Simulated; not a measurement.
Be₃₂Se₃₁: several calculations on one system

**1. Relaxation**

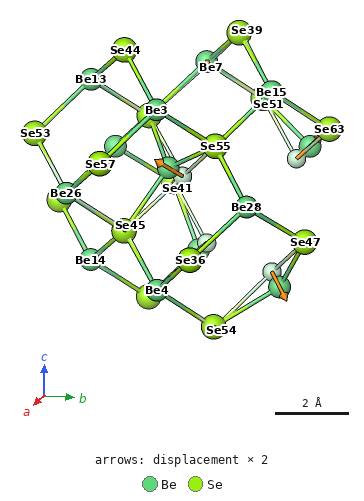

This is a relaxation of a defect cell of composition Be₃₂Se₃₁ (cell charge +2). The starting structure is drawn faded, the final one solid; orange arrows show the displacements, 2 times their true length.

Style: ball-and-stick. Shown: the atoms within 5.0 Å of the atom that moves most (axes of the cell of the calculation (origin shifted)), slightly off an axis.

The calculation used DFT, PBEsol, PAW, plane waves. Settings: plane-wave cutoff 420 eV; k-point mesh 1 × 1 × 1; mesh shifted by (0.25, 0.25, 0.25); no spin polarisation; atoms relaxed in a fixed cell; force threshold 0.03 eV/Å; at most 80 steps.

### What did the optimiser do to the structure, and how much energy did it gain?

The largest moves, 0.54 Å, are those of Be atoms. By element the largest moves are Be 0.54 Å, Se 0.06 Å. The lattice vectors keep their values. Near-neighbour distances that change, for instance: Be–Se 2.254 → 2.137 Å, Be–Se 2.233 → 2.133 Å, Be–Se 2.213 → 2.130 Å, Be–Se 2.265 → 2.202 Å. Among the angles between lasting bonds that change: Be–Se–Be 110.0° → 95.1°, Be–Se–Be 109.4° → 94.9°, Se–Be–Se 108.1° → 119.0°. Over 4 geometry steps the energy falls by 2.215 eV per cell of the calculation. The largest force component goes from 1.2 to 0.029 eV/Å.

Limits of the set-up: the cell is charged, on a uniform background, and energies carry no finite-size correction.

**2. Relaxation**

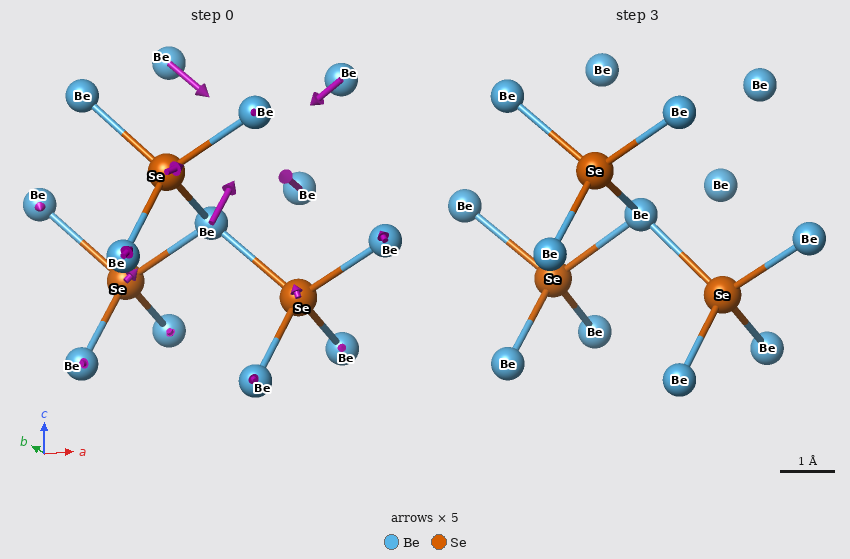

The structure of a defect cell of composition Be₃₂Se₃₁ before (left) and after (right) a relaxation, at one scale. The purple arrows give the displacements, magnified 5 times.

The picture is a ball-and-stick view of the atoms within 4.2 Å of the atom that moves most (axes of the cell of the calculation (origin shifted)), seen slightly off an axis.

Computed with DFT, PBEsol, PAW, plane waves. (plane-wave cutoff 420 eV; k-point mesh 1 × 1 × 1; mesh shifted by (0.25, 0.25, 0.25); no spin polarisation; atoms relaxed in a fixed cell; force threshold 0.03 eV/Å; at most 80 steps)

What changed between the two?

The energy falls by 0.489 eV per cell of the calculation in 3 geometry steps. Largest force component: 0.61 eV/Å at the start, 0.02 eV/Å at the end. A Be atom moves most: 0.22 Å along [1 1 1]. By element the largest moves are Be 0.22 Å, Se 0.10 Å. The cell stays as it was. Near-neighbour distances that change, for instance: Be–Se 2.260 → 2.215 Å, Be–Se 2.197 → 2.239 Å, Be–Se 2.220 → 2.251 Å, Be–Se 2.196 → 2.216 Å. Among the angles between lasting bonds that change: Be–Se–Be 109.1° → 114.1°, Se–Be–Se 110.0° → 105.2°, Be–Se–Be 109.8° → 114.1°.

**3. Defect**

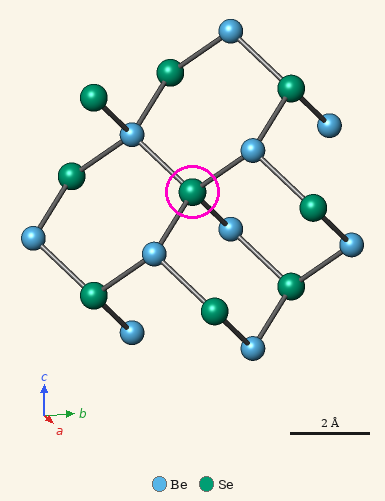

Perfect BeSe. Style: ball-and-stick. Shown: the atoms within 4.6 Å of one point, in a slice 4.2 Å thick across the line of sight, slightly off an axis.

These are results of DFT, PBEsol, PAW, plane waves, not measurements. Set-up: plane-wave cutoff 420 eV; k-point mesh 1 × 1 × 1; mesh shifted by (0.25, 0.25, 0.25); no spin polarisation. Fermi-Dirac smearing of 0.01 eV. A uniform background neutralises the charged cell. The axes drawn are those of the host's conventional cell.

A selenium atom is taken out (a vacancy) at the ringed place, in charge state +2. The supercell has 64 sites, and the atoms are relaxed at the host's cell.

**Predict the relaxed surroundings of the defect.**

Around the empty Se site the host had 4 Be at 2.22 Å; after relaxation the nearest atoms are 4 Be at 2.74 to 2.75 Å. Of the host's atoms, a beryllium atom moves furthest from its site, by 0.53 Å.

The relaxed defect, seen from the same direction:

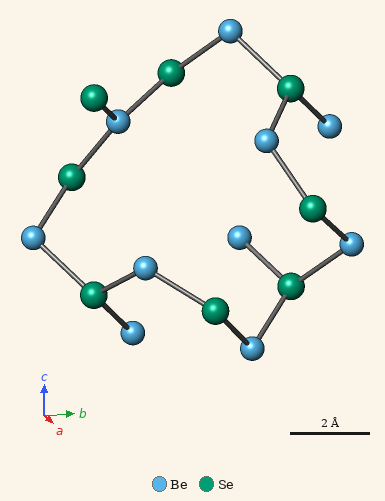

Limits of the set-up: the cell is charged, on a uniform background, and energies carry no finite-size correction.

Time and hardware: of two timed runs behind this (inputs of 63 atoms), the shorter needed 2.9 s of wall time and the longer 3.5 s, on one NVIDIA GB200 GPU, with 8 threads of Arm Neoverse V2. For example: PBEsol relaxation, 2.9 s. Launch command: `dft run in.yaml --threads 8 --pin off --max-ram 118750MiB --runs-dir r --events-out ev --progress --plain --backend cuda --devices 0, --max-vram 170GiB`. The machines were shared with other jobs. The program was a development build.
